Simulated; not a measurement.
# PbS: 7 runs along one coordinate

System: PbS (F-43m, 2 atoms in the cell).
Method: DFT r2SCAN, scalar-relativistic, plane waves, PAW, no spin polarisation.

The 7 runs differ only in the geometry, by an even scaling of the cell at fixed fractional positions. The structure was built on a prototype by a generator; it need not be a known phase.

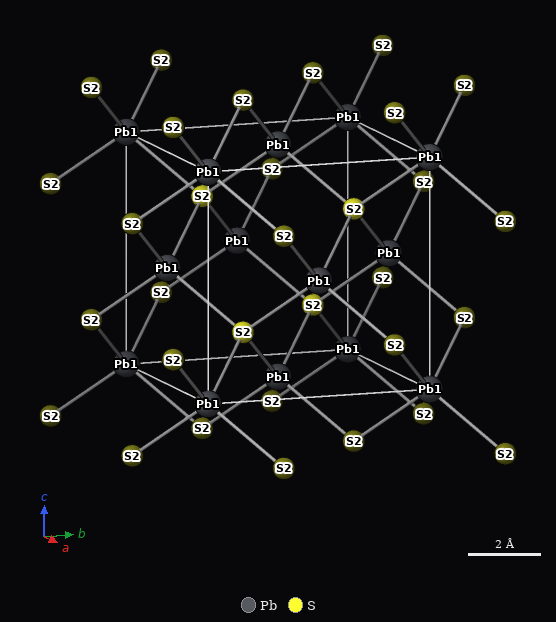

Figure 1. The structure of run 4 (ball-and-stick view of the cell 4 times as large as that of the calculation, set on its symmetry axes, seen slightly off an axis; neighbours outside the cell are drawn fainter; atoms are numbered from 1 in the order of the input).

## Input of run 4
```yaml
crystal:
  lattice:
    - [0.0, 3.3181068577, 3.3181068577]
    - [3.3181068577, 0.0, 3.3181068577]
    - [3.3181068577, 3.3181068577, 0.0]
  atoms:
    - { symbol: Pb, position: [0.0, 0.0, 0.0] }
    - { symbol: S, position: [0.25, 0.25, 0.25] }
basis:
  ecutwfc: 500
  ecutrho_ratio: 4
kpoints:
  mp_grid: { grid: [6, 6, 6] }
hamiltonian:
  xc: r2scan
scf:
  occupations: { method: gaussian, width: 0.05 }
output:
  forces: true
  stress: true
  eigenvalues: true
```

Command:
```bash
dft run input.yaml --threads 2 --pin off --max-ram 2662MiB --backend cpu --events-out ev --progress --plain --runs-dir out
```

Run 5 differs from it as follows:
```diff
-    - [0.0, 3.3181068577, 3.3181068577]
-    - [3.3181068577, 0.0, 3.3181068577]
-    - [3.3181068577, 3.3181068577, 0.0]
+    - [0.0, 3.3226668238, 3.3226668238]
+    - [3.3226668238, 0.0, 3.3226668238]
+    - [3.3226668238, 3.3226668238, 0.0]
```

## Results, with one run withheld

| run | volume per atom (Å³) | free energy per atom, from the lowest run given (meV) | pressure (GPa) | gap on the mesh (eV) |
| --- | --- | --- | --- | --- |
| 1 | 34.525 | 7.37 | 1.70 | 0.97 |
| 2 | 35.244 | 1.77 | 0.81 | 1.02 |
| 3 | 35.963 | 0.00 | 0.00 | 1.07 |
| 4 | 36.532 | 1.06 | −0.59 | 1.10 |
| 5 | 36.683 | ? | ? | ? |
| 6 | 36.721 | 1.87 | −0.77 | 1.12 |
| 7 | 38.481 | 18.90 | −2.26 | 1.21 |

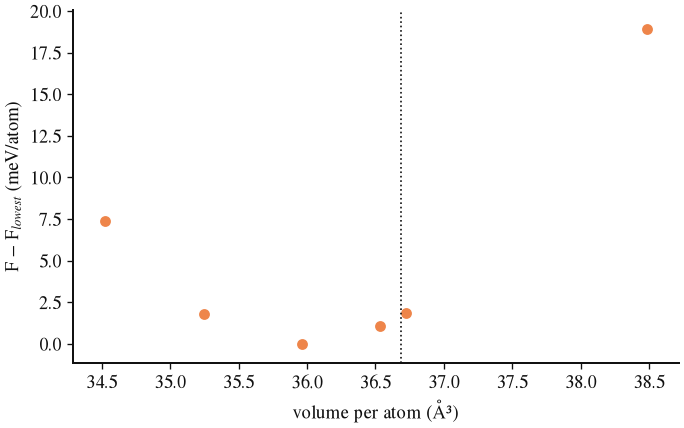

Figure 2. Free energy per atom of the runs given; the dotted line marks run 5.

Fit the runs given and predict run 5.

A cubic polynomial in V^(−2/3) (the Birch–Murnaghan form), fitted to the 6 runs given, misses them by under 0.01 meV per atom. With x = V^(−2/3) − 0.09137 Å⁻², it reads F = 0.2014 − 965.52 x + 1.1522e+06 x² + 8.9384e+05 x³ (meV per atom). At run 5 it gives 1.69 meV per atom, and the run itself gives 1.69. The slope of the fit gives a pressure −dF/dV of −0.74 GPa there, and the run prints −0.74 GPa. The fit has its minimum at 35.960 Å³ per atom, where V d²F/dV² gives 38.5 GPa: the bulk modulus at this level, since symmetry fixes the shape and the positions. The gap on the mesh goes, without turning, from 0.97 eV in run 1 to 1.21 eV in run 7; run 5 has 1.11 eV. These are gaps of this functional on this mesh, which can miss the band edges; they aren't the measured gap.

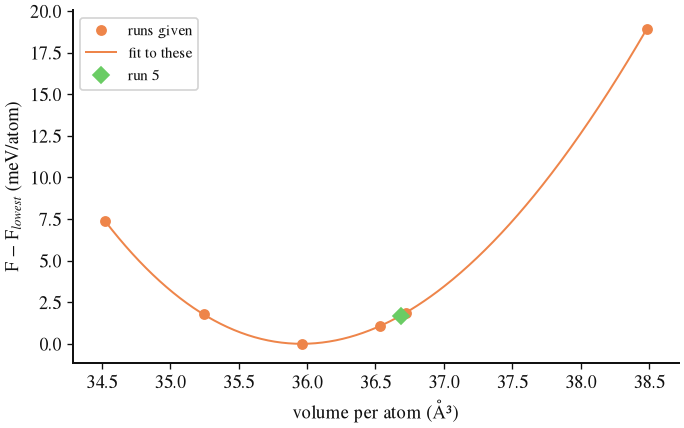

Figure 3. The fit and the withheld run.

## Output, shortened to warnings, some set-up lines, iterations and results (run 5)
```
Basis set: ecut = 500 eV, 1837 PW (Γ), exchange–correlation on 144×144×144 points (64 copies of the dense FFT grid, shifted against one another)
Symmetry: 24 space group operations
k-points: 16 of 216 (time reversal used)
Initial density: superposition of atomic densities (neutral atoms: chi_scale 0, normalization atom), corrected by the library's trained network
[...]
SCF iter   1: F=—  HF=-12827.499854 eV  |F-HF|=—  |Δ(HF+E_count)|=         —  Δρ=5.44e-3  dr2=2.11e-2  dr2_τ=3.69e-3  ethr=1.77e-3  ⟨swp⟩=6.4  Hψ=1415  notcnv=0
SCF iter   2: F=—  HF=-12827.500623 eV  |F-HF|=—  |Δ(HF+E_count)|=   7.69e-4  Δρ=1.98e-3  dr2=2.00e-3  dr2_τ=2.27e-4  ethr=1.06e-4  ⟨swp⟩=2.0  Hψ=576  notcnv=0
SCF iter   3: F=—  HF=-12827.500662 eV  |F-HF|=—  |Δ(HF+E_count)|=   3.94e-5  Δρ=7.52e-4  dr2=5.54e-4  dr2_τ=3.37e-5  ethr=1.00e-5  ⟨swp⟩=2.8  Hψ=366  notcnv=0
SCF iter   4: F=—  HF=-12827.500628 eV  |F-HF|=—  |Δ(HF+E_count)|=   3.43e-5  Δρ=2.52e-4  dr2=5.45e-5  dr2_τ=4.01e-6  ethr=2.77e-6  ⟨swp⟩=2.0  Hψ=288  notcnv=0
SCF iter   5: F=—  HF=-12827.500624 eV  |F-HF|=—  |Δ(HF+E_count)|=   3.80e-6  Δρ=5.02e-5  dr2=8.43e-7  dr2_τ=2.98e-8  ethr=2.73e-7  ⟨swp⟩=2.6  Hψ=343  notcnv=0
SCF iter   6: F=—  HF=-12827.500625 eV  |F-HF|=—  |Δ(HF+E_count)|=   7.83e-7  Δρ=8.38e-6  dr2=1.01e-7  dr2_τ=5.47e-9  ethr=5.00e-10  ⟨swp⟩=7.6  Hψ=1217  notcnv=0
SCF iter   7: F=-12827.500625 eV  HF=-12827.500625 eV  |F-HF|=2.31e-10  |Δ(HF+E_count)|=   1.29e-8  Δρ=1.00e-6  dr2=4.97e-10  dr2_τ=3.90e-11  ethr=5.00e-10  ⟨swp⟩=4.9  Hψ=760 …
SCF 1 converged in 7 iterations: F = -12827.500625 eV  dr2 = 4.97e-10
SCF converged after 7 iterations
Free energy (F): -12827.500625 eV
Harris-Foulkes:  -12827.500625 eV  (|F-HF|=2.31e-10)
Internal energy: -12827.500625 eV  (E = F + TS)
E sigma→0 (E₀):  -12827.500625 eV
Fermi energy:    4.826013 eV
--- Per-component energies (eV) ---
  E_band       = -137.619013
  E_kinetic    = 391.294308
  E_local      = -1580.128702  (includes V_loc(G=0)·N_el)
  E_nonlocal   = 378.883586
  E_hartree    = 619.690154
  E_xc         = -299.619501
  E_vxc        = -239.187434  (∫ρ·V_xc dr)
  E_paw        = -11040.066938  (= ΣΔE_a)
  E_vpaw       = -343.182224  (= ΣTr[D̂ρ^β])
  E_aug_tail   = 0.000019  (compensation charges beyond the density's cutoff)
  E_vtau       = 15.320964  (kinetic-family band-sum trace: ∫τ·v_τ [+ j·A + Jᵃ·Aᵃ] dr)
  E_ewald      = -1298.409287
  E_core_change = 0.855736  (= ΣΔE_core)
  E_smearing   = -0.000000  (= −TS)
  E_closure    = 0.000000  (closes the sum)
  Σ components = -12827.500625   (vs F -12827.500625, Δ=0.00e0)
--- Forces (eV/Å), atoms counted from 1 ---
  atom   1  Pb    -0.00000000     0.00000000     0.00000000
  atom   2  S      0.00000000    -0.00000000     0.00000000
  max |Σ_I F_I| component: 1.85e-16 eV/Å
--- Stress (GPa, compression-positive) ---
       -0.735515       0.000000      -0.000000
        0.000000      -0.735515       0.000000
       -0.000000       0.000000      -0.735515
  P = ⅓ Tr σ = -0.7355 GPa (-7.355 kbar)
```

Notes: Spin–orbit coupling is left out, which matters for Pb.

Cost: 7 timed runs behind this (r2SCAN single point; inputs of 2 atoms) needed 2.8 to 3.1 s of wall time each (median 3.1 s), on 2 threads of Arm Neoverse V1. The hosts were shared, and the program was a development build.
